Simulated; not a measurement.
# Geometry relaxation, with input and output: Cu

- system: Cu (I4₁/amd, 2 atoms in the cell)
- method: DFT, PBE, plane waves, PAW, Ueff = -5 eV on Cu d, no spin polarisation

Some settings of this run were made unusual or wrong on purpose.

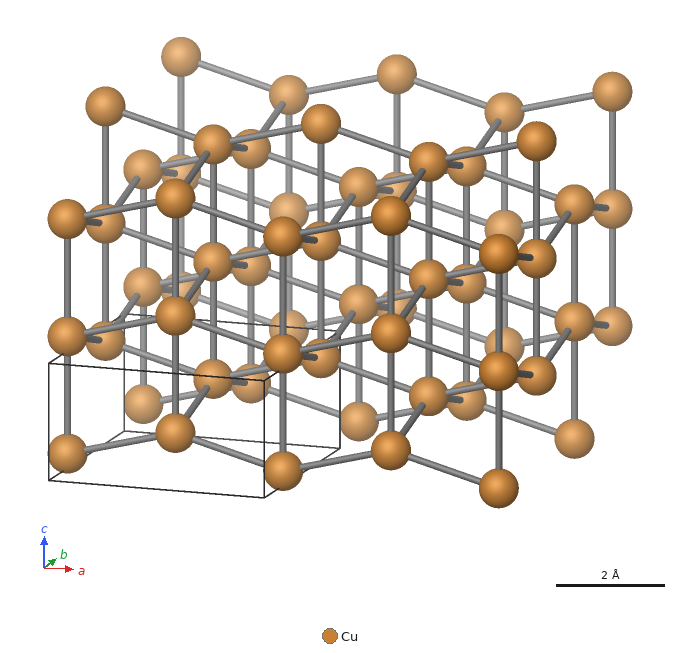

The starting structure (ball-and-stick view of the cell 2 times as large as that of the calculation, set on its symmetry axes, repeated 2 × 2 × 3, seen slightly off an axis).

### Outcome

| quantity | value |
| --- | --- |
| outcome | converged |
| space group (tolerance 0.01 Å) | I4₁/amd (141) |
| electrons treated | 38 |
| free energy | −13249.9581 eV |
| Fermi energy | 21.292 eV |
| pressure | 63.76 GPa |
| final volume | 20.05 Å³ |
| largest force (length of the vector) at the end | under 0.001 eV/Å |
| final cell | a = 3.193 Å, b = 3.193 Å, c = 3.193 Å, α = 97.08°, β = 97.08°, γ = 138.90° |
| hardware | 1 thread of Intel Xeon (Granite Rapids), 64 GiB of memory available, shared host |
| wall time | 33 s |
| peak memory | 0.54 GiB |

### Diagnosis

The input was spoiled on purpose: an enormous or negative U (`hamiltonian.hubbard`). Such a U lies far outside the physical range. The run converged all the same; its numbers are those of the faulty input and shouldn't be used.

### Input
```yaml
crystal:
  lattice:
    - [-2.1186789594, 2.1186789594, 1.1164305894]
    - [2.1186789594, -2.1186789594, 1.1164305894]
    - [2.1186789594, 2.1186789594, -1.1164305894]
  atoms:
    - { symbol: Cu, position: [-0.375, -0.125, -0.25] }
    - { symbol: Cu, position: [0.375, 0.125, 0.25] }
kpoints:
  mp_grid: { grid: [17, 17, 17] }
scf:
  occupations: { method: fermi_dirac, width: 0.05 }
  max_iter: 50
hamiltonian:
  xc: pbe
  pseudopotentials: { kind: paw }
  hubbard: { sites: [{ species: Cu, l: d, u_eff: -5.0 }] }
output:
  forces: true
  stress: true
relax:
  f_tol: 0.005
  max_steps: 30
  cell: { stress_tol: 0.15, fix: [volume] }
```

Run as:
```bash
dft run input.yaml --threads 1 --pin off --max-ram 2048MiB --backend cpu --events-out ev --progress --plain --runs-dir out
```

### What the program printed
```
The last accepted step is kept in [file] (removed where the run ends without a failure and the disk answers)
Cu: projections on atomic orbitals take those of the free atom [Ne] 3s2 3p6 3d10 4s1, of charge +0.00 (hamiltonian.pseudopotentials.projection_atoms); the dataset's partial waves leave at most 2.0e-6 of an orbital's norm unspanned inside its sphere
Engine: dft, x86_64-unknown-linux-gnu
Pseudopotentials: kind: paw
Pseudopotential: Cu, paw, valence charge 19, recommended cutoff 420 eV (normal), Cu.paw
Functional definition: PBE
  parameter kappa = 0.804
  parameter beta = 0.06672455060314922
  exchange = pbe_x(kappa = kappa, mu = beta*pi^2/3)
  correlation = pbe_c(beta = beta)
Crystal: 2 atoms, lattice volume = 20.046 Å³
Basis set: ecut = 420 eV, 411 PW (Γ), exchange–correlation on 48×48×48 points (8 copies of the dense FFT grid, shifted against one another)
Bands: 23, of which v1, the nominal top of the filled ones, is band 19 counted from 1 (18 counted from 0)
Symmetry: 16 space group operations
Space group: I41/amd (ITA 141), of the structure as read, at distance tolerance 2.7e-5 Å
k-points: 405 of 4913
Non-local potential: Cu, projectors of the file, l = 0: 3, l = 1: 2, l = 2: 3, l = 3: 1
PAW form: soft (Blöchl's): semilocal exchange-correlation on the pseudo side does not see the compensation charge
PAW one-centre angular grid: Cu, 590 points (default); XC on 64 Gauss nodes
Initial density: superposition of atomic densities (chi_scale 0.1, normalization cell)
Initial wavefunctions: pseudopotential atomic-orbital guess
Functional: x = pbe(κ = 0.804, μ = 0.2195149727645171), c = pbe(β = 0.06672455060314922)
SCF iter   1: F=—  HF=-13253.180530 eV  |F-HF|=—  |Δ(HF+E_count)|=         —  Δρ=3.82e-1  dr2=1.70e1  ethr=3.10e-3  ⟨swp⟩=5.4  Hψ=35249  notcnv=0
preconditioner: auto → none  [metal: Δε(μ)=0.003 eV  Ē_g=9.232 eV  σ=0.050 eV  W_gap=0.02  n_scr=8 (ndim 8)  ℏωp=38.9 eV  f_vac=0.000  D(μ)=2.54/eV (n_scr^D=44)  sad-step TF]
SCF iter   2: F=—  HF=-13251.638791 eV  |F-HF|=—  |Δ(HF+E_count)|=    1.54e0  Δρ=1.50e-1  dr2=1.52e0  ethr=3.10e-3  ⟨swp⟩=3.0  Hψ=26969  notcnv=0  defer=2
SCF iter   3: F=—  HF=-13250.090401 eV  |F-HF|=—  |Δ(HF+E_count)|=    1.55e0  Δρ=5.50e-2  dr2=4.56e-1  ethr=3.10e-3  ⟨swp⟩=3.0  Hψ=22919  notcnv=0  defer=11
SCF iter   4: F=—  HF=-13249.942907 eV  |F-HF|=—  |Δ(HF+E_count)|=   1.47e-1  Δρ=1.49e-2  dr2=1.36e-2  ethr=1.20e-3  ⟨swp⟩=2.0  Hψ=14337  notcnv=0  defer=11
SCF iter   5: F=—  HF=-13249.955648 eV  |F-HF|=—  |Δ(HF+E_count)|=   1.27e-2  Δρ=7.31e-3  dr2=4.32e-3  ethr=3.57e-5  ⟨swp⟩=2.0  Hψ=16205  notcnv=0  defer=10
SCF iter   6: F=—  HF=-13249.957192 eV  |F-HF|=—  |Δ(HF+E_count)|=   1.54e-3  Δρ=1.08e-3  dr2=8.22e-5  ethr=1.14e-5  ⟨swp⟩=2.0  Hψ=14362  notcnv=0  defer=10
SCF iter   7: F=—  HF=-13249.957181 eV  |F-HF|=—  |Δ(HF+E_count)|=   1.11e-5  Δρ=1.19e-4  dr2=1.37e-6  ethr=2.16e-7  ⟨swp⟩=2.2  Hψ=14049  notcnv=0  defer=10
SCF iter   8: F=-13249.957179 eV  HF=-13249.957179 eV  |F-HF|=2.26e-8  |Δ(HF+E_count)|=   1.04e-6  Δρ=1.65e-5  dr2=3.48e-8  ethr=2.63e-10  ⟨swp⟩=4.9  Hψ=38695  notcnv=0
SCF 1 converged in 8 iterations: F = -13249.957179 eV  dr2 = 3.48e-8
  greatest PAW one-centre occupation: 1.000 electrons in one spin orbital (limit 2), on the Cu atom at site 1 (counted from 0), in its partial waves of l = 0
relax step   1: F+E_penalty+E_count = -13249.95717946 eV  Δ(F+E_penalty+E_count) = +0.000e0 eV  max|allowed force component| = 6.245e-17 eV/Å  Δτ_max = 0.0000 Å  P = +63.826 GPa  Ω = 20.046 Å³  fix = [volume]  reactions: volume +63.826 GPa  (8 SCF iters, dr2 threshold 1.00e-7 eV, accepted)
Initial density: handed on by an earlier stage of this run
Initial wavefunctions: those handed on with the density
iter 1 solved again at ethr=1.42e-8 eV; its pass at ethr=3.10e-3 eV (dr2=5.39e-6 eV) is discarded
SCF iter   1: F=—  HF=-13249.957822 eV  |F-HF|=—  |Δ(HF+E_count)|=         —  Δρ=2.31e-4  dr2=2.99e-6  ethr=1.42e-8  ⟨swp⟩=3.2  Hψ=51451  notcnv=0
preconditioner: auto → none  [metal: Δε(μ)=0.007 eV  Ē_g=10.326 eV  σ=0.050 eV  W_gap=0.04  n_scr=8 (ndim 8)  ℏωp=38.9 eV  f_vac=0.000  D(μ)=0.95/eV (n_scr^D=4)]
SCF iter   2: F=—  HF=-13249.957821 eV  |F-HF|=—  |Δ(HF+E_count)|=   1.12e-6  Δρ=9.55e-5  dr2=5.95e-7  ethr=7.86e-9  ⟨swp⟩=1.0  Hψ=9315  notcnv=0
SCF iter   3: F=-13249.957821 eV  HF=-13249.957821 eV  |F-HF|=9.70e-9  |Δ(HF+E_count)|=   3.14e-8  Δρ=1.33e-5  dr2=1.64e-8  ethr=5.26e-10  ⟨swp⟩=4.1  Hψ=34052  notcnv=0
SCF 2 converged in 3 iterations: F = -13249.957821 eV  dr2 = 1.64e-8
relax step   2: F+E_penalty+E_count = -13249.95782073 eV  Δ(F+E_penalty+E_count) = -6.413e-4 eV  max|allowed force component| = 0.000e0 eV/Å  Δτ_max = 0.0000 Å  P = +63.793 GPa  Ω = 20.046 Å³  energy of the carried Pulay correction = -4.462e-7 eV  fix = [volume]  reactions: volume +63.793 GPa  (3 SCF iters, dr2 threshold 2.00e-7 eV, accepted)
Basis set: ecut = 420 eV, 399 PW (Γ), exchange–correlation on 48×48×48 points (8 copies of the dense FFT grid, shifted against one another)
iter 1 solved again at ethr=1.85e-8 eV; its pass at ethr=3.10e-3 eV (dr2=7.04e-6 eV) is discarded
SCF iter   1: F=—  HF=-13249.958071 eV  |F-HF|=—  |Δ(HF+E_count)|=         —  Δρ=2.70e-4  dr2=4.12e-6  ethr=1.85e-8  ⟨swp⟩=3.3  Hψ=51524  notcnv=0
preconditioner: auto → none  [metal: Δε(μ)=0.010 eV  Ē_g=10.324 eV  σ=0.050 eV  W_gap=0.05  n_scr=8 (ndim 8)  ℏωp=38.9 eV  f_vac=0.000  D(μ)=0.96/eV (n_scr^D=4)]
SCF iter   2: F=—  HF=-13249.958070 eV  |F-HF|=—  |Δ(HF+E_count)|=   1.40e-6  Δρ=1.17e-4  dr2=1.01e-6  ethr=1.08e-8  ⟨swp⟩=1.2  Hψ=9518  notcnv=0
SCF iter   3: F=—  HF=-13249.958071 eV  |F-HF|=—  |Δ(HF+E_count)|=   7.43e-7  Δρ=1.79e-4  dr2=3.35e-6  ethr=2.65e-9  ⟨swp⟩=2.0  Hψ=16546  notcnv=0  recentre
SCF iter   4: F=-13249.958070 eV  HF=-13249.958070 eV  |F-HF|=1.63e-9  |Δ(HF+E_count)|=   8.20e-7  Δρ=1.08e-5  dr2=1.04e-8  ethr=5.26e-10  ⟨swp⟩=3.0  Hψ=40323  notcnv=0
SCF 3 converged in 4 iterations: F = -13249.958070 eV  dr2 = 1.04e-8
relax step   3: F+E_penalty+E_count = -13249.95806972 eV  Δ(F+E_penalty+E_count) = -2.490e-4 eV  max|allowed force component| = 4.857e-17 eV/Å  Δτ_max = 0.0000 Å  P = +63.763 GPa  Ω = 20.046 Å³  energy of the carried Pulay correction = -9.431e-7 eV  fix = [volume]  reactions: volume +63.763 GPa  (4 SCF iters, dr2 threshold 2.00e-7 eV, accepted)
Initial wavefunctions: pseudopotential atomic-orbital guess (no wavefunctions were taken with the density)
iter 1 solved again at ethr=4.32e-9 eV; its pass at ethr=3.10e-3 eV (dr2=1.64e-6 eV) is discarded
SCF iter   1: F=—  HF=-13249.958001 eV  |F-HF|=—  |Δ(HF+E_count)|=         —  Δρ=3.91e-4  dr2=6.39e-7  ethr=4.32e-9  ⟨swp⟩=3.5  Hψ=65612  notcnv=0
SCF iter   2: F=—  HF=-13249.958054 eV  |F-HF|=—  |Δ(HF+E_count)|=   5.23e-5  Δρ=1.96e-4  dr2=1.61e-7  ethr=1.68e-9  ⟨swp⟩=1.0  Hψ=9315  notcnv=0
SCF iter   3: F=—  HF=-13249.958071 eV  |F-HF|=—  |Δ(HF+E_count)|=   1.74e-5  Δρ=2.81e-5  dr2=8.26e-8  ethr=4.24e-10  ⟨swp⟩=2.1  Hψ=12930  notcnv=0
SCF iter   4: F=-13249.958071 eV  HF=-13249.958071 eV  |F-HF|=1.16e-10  |Δ(HF+E_count)|=   1.73e-8  Δρ=1.42e-6  dr2=1.43e-10  ethr=1.00e-12  ⟨swp⟩=4.3  Hψ=45868  notcnv=0
SCF 4 converged in 4 iterations: F = -13249.958071 eV  dr2 = 1.43e-10
relax step   4: F+E_penalty+E_count = -13249.95807099 eV  Δ(F+E_penalty+E_count) = -1.273e-6 eV  max|allowed force component| = 6.939e-18 eV/Å  Δτ_max = 0.0000 Å  P = +63.764 GPa  Ω = 20.046 Å³  fix = [volume]  reactions: volume +63.764 GPa  stress off target by 1.83e-2 GPa on what of the cell is left free  SCF on the basis re-selected at this cell (its energy is not comparable with the rows above)  (4 SCF iters)
```

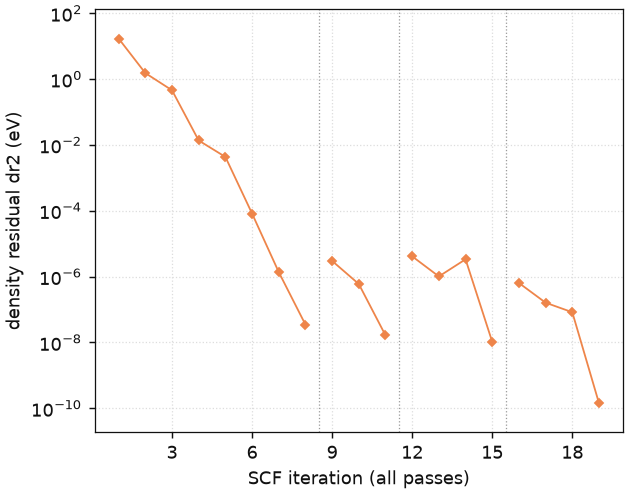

Convergence of the self-consistent field: density residual dr2 against the SCF iteration. The dotted lines part the SCF passes of the relaxation: geometry steps, rejected trials and re-solves on a re-selected basis. The passes take 8, 3, 4 and 4 iterations.

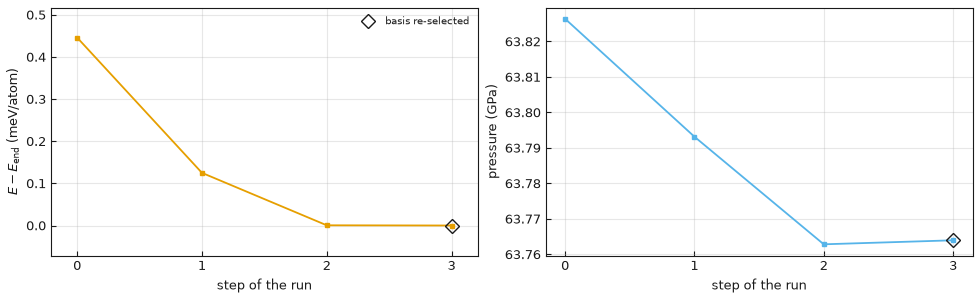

Progress of the relaxation, step by step (the first geometry is step 0 here and step 1 in the log). No atom moves by more than 0.005 Å relative to the cell. Distances before and after: Cu1–Cu1 2.233 → 2.242 Å. The space group stays I4_1/amd (No. 141). After 2 geometry steps the energy has fallen by 0.4 meV per atom. All forces vanish by symmetry, so only the cell relaxes. Pressure: 63.83 GPa at the start and 63.76 GPa at the end. A last SCF at the same geometry on a re-selected plane-wave basis shifts the energy by next to nothing (0.0 meV per atom). (Atoms are counted from 1 in the order of the input.)

```
basis re-selected at this cell: Δ(F+E_penalty+E_count) = -1.273e-6 eV, ΔP = +0.001 GPa vs the last step (what re-selecting the basis moved, of the pressure what is left beyond the Pulay correction that the steps carried, after the strain that the cell walked since its last selection, with what the two solves' SCF thresholds leave and, on support functions, any second-order correction that the steps lacked; it is no measure of the basis error at this ecutwfc). This SCF's stress stands 1.83e-2 GPa from its target on what of the cell is left free (relax.cell.stress_tol is 1.50e-1 GPa) and its largest allowed force component is 6.94e-18 eV/Å (relax.f_tol is 5.00e-3 eV/Å): within both
SCF converged after 4 iterations
Free energy (F): -13249.958071 eV
Harris-Foulkes:  -13249.958071 eV  (|F-HF|=1.16e-10)
Internal energy: -13249.949723 eV  (E = F + TS)
E sigma→0 (E₀):  -13249.953897 eV
Entropy (-TS):   -0.008348 eV (-4.174 meV/atom)
Fermi energy:    21.292176 eV
--- Per-component energies (eV) ---
  E_band       = -567.577141
  E_kinetic    = 604.889927
  E_local      = -7598.197311  (includes V_loc(G=0)·N_el)
  E_nonlocal   = 765.903459
  E_hartree    = 3364.437296
  E_xc         = -183.766246
  E_vxc        = -237.460597  (∫ρ·V_xc dr)
  E_hubbard    = -1.494186  (on-site DFT+U / exact-exchange correction)
  E_vhub       = 45.458280  (the Hubbard potential's part of the band-sum identity)
  E_paw        = -3311.519243  (= ΣΔE_a)
  E_vpaw       = -877.044831  (= ΣTr[D̂ρ^β])
  E_aug_tail   = 0.000669  (compensation charges beyond the density's cutoff)
  E_ewald      = -6890.204088
  E_smearing   = -0.008348  (= −TS)
  E_closure    = 0.000000  (closes the sum)
  Σ components = -13249.958071   (vs F -13249.958071, Δ=0.00e0)
--- Forces (eV/Å), atoms counted from 1 ---
  atom   1  Cu    -0.00000000     0.00000000     0.00000000
  atom   2  Cu     0.00000000     0.00000000     0.00000000
  max |Σ_I F_I| component: 4.16e-17 eV/Å
--- Stress (GPa, compression-positive) ---
       63.754813       0.000000       0.000000
        0.000000      63.754813      -0.000000
        0.000000       0.000000      63.782243
  P = ⅓ Tr σ = 63.7640 GPa (637.640 kbar)
Occupation matrices written to [file]
--- Relaxed structure (3 steps of the walk, 3 accepted, 1 SCFs on fresh bases) ---
  F+E_penalty+E_count = -13249.95807099 eV   max|allowed force component| = 6.939e-18 eV/Å   (the final SCF, on the basis selected at the relaxed cell)
  cell:  # Å, volume = 20.0457 Å³
    - [-2.114478179451389, 2.114478179451389, 1.120870964251258]
    - [2.114478179451389, -2.114478179451389, 1.120870964251258]
    - [2.114478179451389, 2.114478179451389, -1.120870964251258]
  atoms:
    - { symbol: Cu, position: [-0.37499999999999994, -0.12500000000000003, -0.24999999999999997] }
    - { symbol: Cu, position: [0.37499999999999994, 0.12500000000000003, 0.24999999999999997] }
```

### Trajectory as extended XYZ (Å, eV, eV/Å), 4 frames, from step=1 to step=4
```
2
Lattice="-2.1187 2.1187 1.1164 2.1187 -2.1187 1.1164 2.1187 2.1187 -1.1164" Properties=species:S:1:pos:R:3:forces:R:3 step=1 energy=-13249.95718 pressure_GPa=63.83
Cu    0.0000   -1.0593   -0.2791    0.0000   0.0000   0.0000
Cu    0.0000    1.0593    0.2791    0.0000   0.0000   0.0000
2
Lattice="-2.1167 2.1167 1.1185 2.1167 -2.1167 1.1185 2.1167 2.1167 -1.1185" Properties=species:S:1:pos:R:3:forces:R:3 step=2 energy=-13249.95782 pressure_GPa=63.79
Cu    0.0000   -1.0583   -0.2796    0.0000   0.0000   0.0000
Cu    0.0000    1.0583    0.2796    0.0000   0.0000   0.0000
2
Lattice="-2.1145 2.1145 1.1209 2.1145 -2.1145 1.1209 2.1145 2.1145 -1.1209" Properties=species:S:1:pos:R:3:forces:R:3 step=3 energy=-13249.95807 pressure_GPa=63.76
Cu    0.0000   -1.0572   -0.2802    0.0000   0.0000   0.0000
Cu    0.0000    1.0572    0.2802    0.0000   0.0000   0.0000
2
Lattice="-2.1145 2.1145 1.1209 2.1145 -2.1145 1.1209 2.1145 2.1145 -1.1209" Properties=species:S:1:pos:R:3:forces:R:3 step=4 energy=-13249.95807 pressure_GPa=63.76
Cu    0.0000   -1.0572   -0.2802    0.0000   0.0000   0.0000
Cu    0.0000    1.0572    0.2802    0.0000   0.0000   0.0000
```
